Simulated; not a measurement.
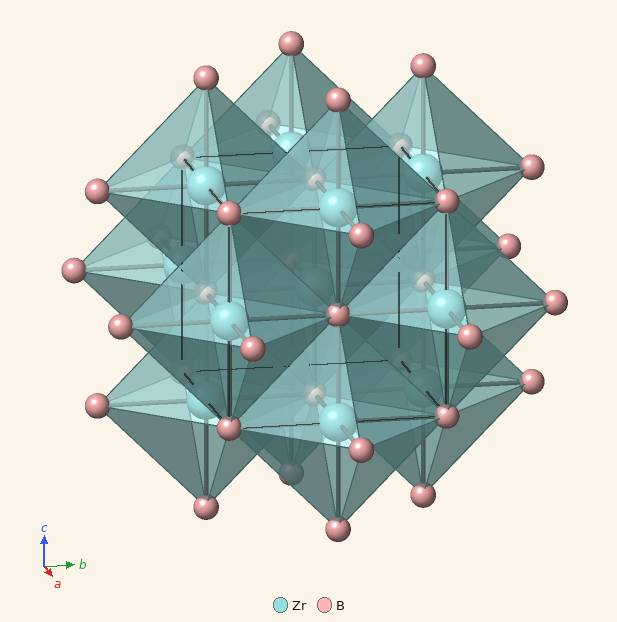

A polyhedral rendering, viewed slightly off an axis. The conventional unit cell is outlined; an atom on or near a face, edge or corner is repeated at each equivalent position. Some neighbours outside the box are added.

ZrB, rock salt (NaCl type), space group Fm-3m (No. 225), a = 4.904 Å, b = 4.904 Å, c = 4.904 Å, α = 90.00°, β = 90.00°, γ = 90.00°. The cell started as a structure type known for this compound. The cell was then set to another volume. The program was used for an electronic-structure calculation on it.

This one geometry was computed with an electronic-structure code (DFT, plane waves, PAW) at five levels of theory: PBE, LDA, PBEsol, PBE with spin-orbit coupling and r2SCAN.

### Which level gives the highest pressure at this volume, and what does that say about its equilibrium volume?

Highest: r2SCAN (0.7 GPa), which points to the largest equilibrium volume. Lowest, with the smallest volume: LDA (-7.3 GPa). Levels within 0.5 GPa of each other can't be told apart.

### How does the band gap change with the level of theory?

All levels give a metal.

### Collect the results in a table.

| level | cutoff (eV) | k-mesh of the run's cell | gap (eV) | pressure (GPa) |
| --- | --- | --- | --- | --- |
| PBE | 420 | 12×12×12 | metal | 0.0 |
| LDA | 420 | 12×12×12 | metal | -7.3 |
| PBEsol | 420 | 12×12×12 | metal | -4.1 |
| PBE with spin-orbit coupling | 420 | 12×12×12 | metal | 0.0 |
| r2SCAN | 500 | 12×12×12 | metal | 0.7 |

Gaps are taken on the k-mesh, the band path or extra points of each run.

Wall time of the runs with 2 atoms in the input: PBE single point, 0.88 s; LDA single point, 1.1 s; PBEsol single point, 1.2 s; r2SCAN single point, 2.9 s; PBE single point with spin-orbit coupling, 6.9 s. They ran on 2 threads of Arm Neoverse V1. Launch command: `dft run input.yaml --threads 2 --pin off --max-ram 2662MiB --backend cpu --events-out ev --progress --plain --runs-dir out`. Each time covers all that its run computed. The hosts were shared with other jobs. The program was a development build.
